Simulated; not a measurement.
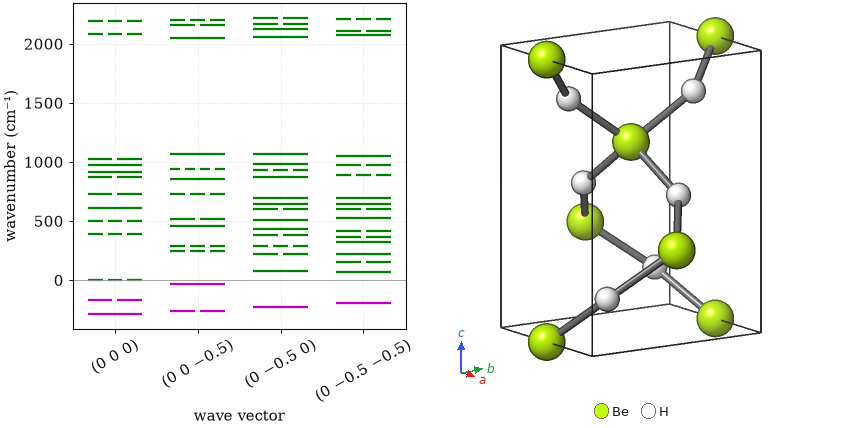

Method: harmonic phonon frequencies at the irreducible points of a q mesh with atoms at rest in the given cell, q in fractions of the reciprocal cell vectors, no long-range term at q = 0, imaginary frequencies are negative, the first points where there are many; plane waves with PAW datasets. Level: PBE, no spin polarisation.

```json
{"setting": "wave cutoff", "value": "420 eV"}
{"setting": "k mesh", "value": "6×6×6"}
{"setting": "occupations", "value": "fixed"}
{"setting": "pressure", "value": "0 GPa"}
{"setting": "phonon method", "value": "linear response"}
{"setting": "q mesh", "value": "2×2×2"}
```

Starting cell:
```xyz
9
Lattice="4.3795 0.0000 0.0000 -2.1897 3.7928 0.0000 0.0000 0.0000 4.7205" Properties=species:S:1:pos:R:3 pbc="T T T"
Be   -1.0949    1.8964    1.5735
Be    1.0949    1.8964    3.1470
Be    2.1897    0.0000    0.0000
H     2.1897    2.3331    2.3602
H     0.0000    1.4597    2.3602
H     3.1154    0.7298    0.7867
H    -0.9256    3.0629    0.7867
H     1.2641    0.7298    3.9337
H     0.9256    3.0629    3.9337
```

Phonon frequencies at several wave vectors (in fractions of the reciprocal vectors of the given cell) for BeH₂, space group P6_422 (No. 181) (cell built by us, not taken from a database). Imaginary frequencies are drawn as negative. The cell is drawn beside the plot.

Eight modes are imaginary at (0 0 0), (0 0 −0.5), (0 −0.5 0) and (0 −0.5 −0.5), the softest at 284.2i cm⁻¹, so the structure is dynamically unstable. The highest mode among the wave vectors computed lies at 2236.6 cm⁻¹, at (0 −0.5 −0.5) (at the zone centre itself the field of polar modes is left out).

Caveats: vibrations at or below zero.

Input of the run:
```
crystal:
  lattice:
    - [4.3794942434, 2.89e-08, 0.0]
    - [-2.1897471467, 3.792753256, 0.0]
    - [0.0, 0.0, 4.7204723744]
  atoms:
    - { symbol: Be, position: [0.0, 0.5, 0.3333333333] }
    - { symbol: Be, position: [0.5, 0.5, 0.6666666667] }
    - { symbol: Be, position: [0.5, 0.0, 0.0] }
    - { symbol: H, position: [0.8075705935, 0.6151411871, 0.5] }
    - { symbol: H, position: [0.1924294065, 0.3848588129, 0.5] }
    - { symbol: H, position: [0.8075705935, 0.1924294065, 0.1666666667] }
    - { symbol: H, position: [0.1924294065, 0.8075705935, 0.1666666667] }
    - { symbol: H, position: [0.3848588129, 0.1924294065, 0.8333333333] }
    - { symbol: H, position: [0.6151411871, 0.8075705935, 0.8333333333] }
basis:
  ecutwfc: 420
kpoints:
  mp_grid: { grid: [6, 6, 6] }
hamiltonian:
  xc: pbe
scf:
  occupations: { method: fixed }
output:
  eigenvalues: true
phonons:
  method: dfpt
  dielectric: true
  rigid_motions: translations
  eigenvectors: true
  qmesh: [2, 2, 2]
  temperatures: { t_max: 1000, t_step: 100 }
  qpath:
    path:
      - [[0.0, 0.0, 0.0], [0.5, 0.0, 0.0], [0.33333333, 0.33333333, 0.0], [0.0, 0.0, 0.0], [0.0, 0.0, 0.5], [0.5, 0.0, 0.5], [0.33333333, 0.33333333, 0.5], [0.0, 0.0, 0.5]]
      - [[0.5, 0.0, 0.5], [0.5, 0.0, 0.0]]
      - [[0.33333333, 0.33333333, 0.5], [0.33333333, 0.33333333, 0.0]]
    npoints: 8
```

Launched with:
```bash
dft run input.yaml --threads 4 --pin off --max-ram 8192MiB --backend cpu --events-out ev --progress --plain --runs-dir out
```

The PBE phonon run behind this took 63 s (wall time) on 4 threads of Arm Neoverse V1, with a peak memory of 0.74 GiB. The host was shared with other jobs. The program was a development build.
